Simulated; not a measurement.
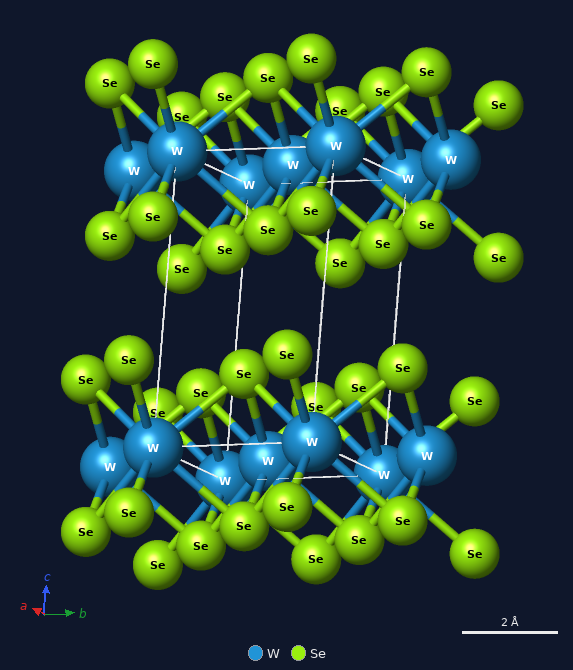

Ball-and-stick representation of a periodic structure, projected from a general direction. The conventional unit cell is outlined; an atom on or near a face, edge or corner is repeated at each equivalent position. The first bonded neighbours in the surrounding cells are also shown.

WSe2, space group Cm (No. 8), a = 5.72 Å, b = 3.49 Å, c = 6.85 Å, α = 90.00°, β = 106.16°, γ = 90.00°.

All computed values are from DFT, PBE, plane waves, PAW. Settings: 420 eV cutoff, k-points about 0.22 Å⁻¹ apart, Fermi-Dirac smearing of 0.02 eV, no spin polarisation.

Question: How large a gap does the method give, if there is one?

Answer: A semiconductor at this level, with a gap of 0.75 eV, indirect; the smallest direct gap is 1.24 eV.

Question: What is the pressure at this volume?

Answer: The computed pressure is -0.9 GPa (stretched: it would shrink). The stress isn't hydrostatic: its largest component is 6.3 GPa in size.

Provenance: a structure type filled with these elements by a generator (whether the compound takes this form wasn't checked). The cell was then strained or its atoms displaced on purpose. It was run through an electronic-structure code as a DFT input.

Run time: the PBE single point behind this (3 atoms in its input) took 9.7 s of wall time on 4 threads (processor not recorded). The program was a development build.
